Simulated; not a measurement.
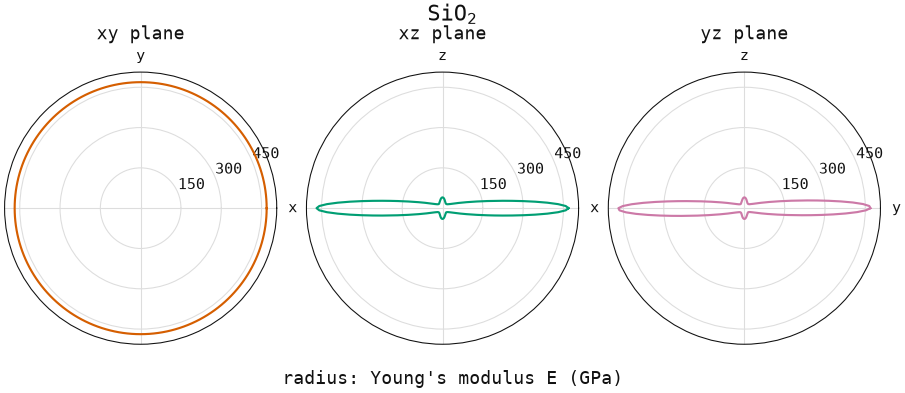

The figure shows the Young's modulus as a function of direction in the xy, xz and yz planes for SiO₂, space group P-3m1 (No. 164) (cell built by us, not taken from a database).

Structure:
```xyz
3
Lattice="2.6865 0.0000 0.0000 -1.3432 2.3265 0.0000 0.0000 0.0000 4.6032" Properties=species:S:1:pos:R:3 pbc="T T T"
Si    0.0000    0.0000    0.0000
O     1.3432    0.7755    3.6875
O     0.0000    1.5510    0.9156
```

Calculation: elastic stress-strain coefficients at zero temperature from small strains of the given cell, Voigt order xx yy zz yz xz xy, Cartesian axes of the cell vectors; plane waves with PAW datasets, Γ-centred k mesh. Level: PBE with D3(BJ), no spin polarisation.

| setting | value |
| --- | --- |
| wave cutoff | 420 eV |
| k mesh | 12×12×6 |
| occupations | fixed |
| ions | relaxed |
| strain amplitude | 0.002 |

### Between which limits does E lie over all directions?

Over all directions E runs from 21 to 469 GPa, a ratio of 23, a strong anisotropy.

### What is E along the Cartesian axes and along their diagonal?

E is 469 GPa along x, 469 GPa along y and 40 GPa along z, and 25 GPa along the body diagonal x + y + z.

Time and hardware: the PBE+D3(BJ) elastic-constant run behind this (3 atoms in its input) took 50 s on one thread of Intel Xeon 6975P-C (Granite Rapids), with a peak memory of 0.42 GiB. The command was `dft run input.yaml --threads 1 --pin off --max-ram 2560MiB --backend cpu --events-out ev --progress --plain --runs-dir out`. The host was shared, and the program was a development build.
